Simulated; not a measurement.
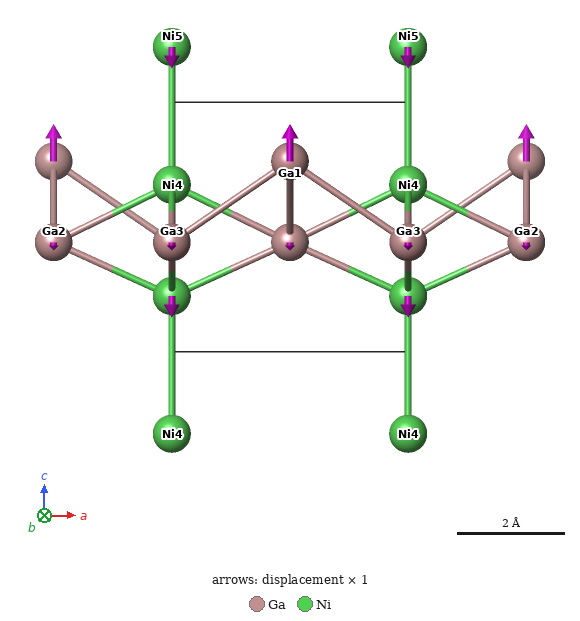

A relaxation of solid Ga₃Ni₂ (a generated structure, set up in P4mm) (coarse preliminary run). The starting structure is drawn; purple arrows show the displacements (the part carried along by the change of the cell is left out), at their true length.

A ball-and-stick model of the cell of the calculation, seen along the b axis.

Method: DFT PBE, scalar-relativistic, plane waves, PAW. Set-up: plane-wave cutoff 420 eV; k-point mesh 4 × 4 × 4; occupations gaussian; smearing width 0.1 eV; collinear spin; cell and atoms relaxed; force threshold 0.04 eV/Å; at most 70 steps.

### Describe the change and its energy.

The energy falls by 326 meV per atom in 6 accepted moves (7 points after the start). The largest force component goes from 3.2 to 0.0036 eV/Å. Pressure: 0.08 GPa at the start and 0.00 GPa at the end. At 1 point the geometry stayed and the basis and grid were re-selected for the new cell (energy shift of 1.0 meV per atom at most each time). The atom that moves furthest relative to the cell is Ga1 (0.71 Å along +c). Largest moves by element: Ga 0.71 Å, Ni 0.41 Å. Cell: a = b 4.455 → 3.981 Å (−10.6 %), c 4.695 → 4.929 Å (+5.0 %). Volume −16.2 %. Near-neighbour distances that change, for instance: Ni4–Ni5 2.100 → 2.629 Å, Ga1–Ga2 2.700 → 3.168 Å, Ni4–Ni5 (another image) 2.595 → 2.301 Å, Ga2–Ni4 2.479 → 2.385 Å. Bond angles that change, for instance: Ni5–Ga3–Ni5 131.1° → 113.1°, Ga2–Ni5–Ga2 131.1° → 113.1°, Ga2–Ni4–Ga2 128.0° → 113.1°. The space group (tolerance 0.01 Å) goes from P4mm (No. 99) to P4/mmm (No. 123). The program noted that the starting moments weren't kept. The run took 49 s on 4 threads of Arm Neoverse V2, with other jobs on the host, peak memory 0.45 GiB.
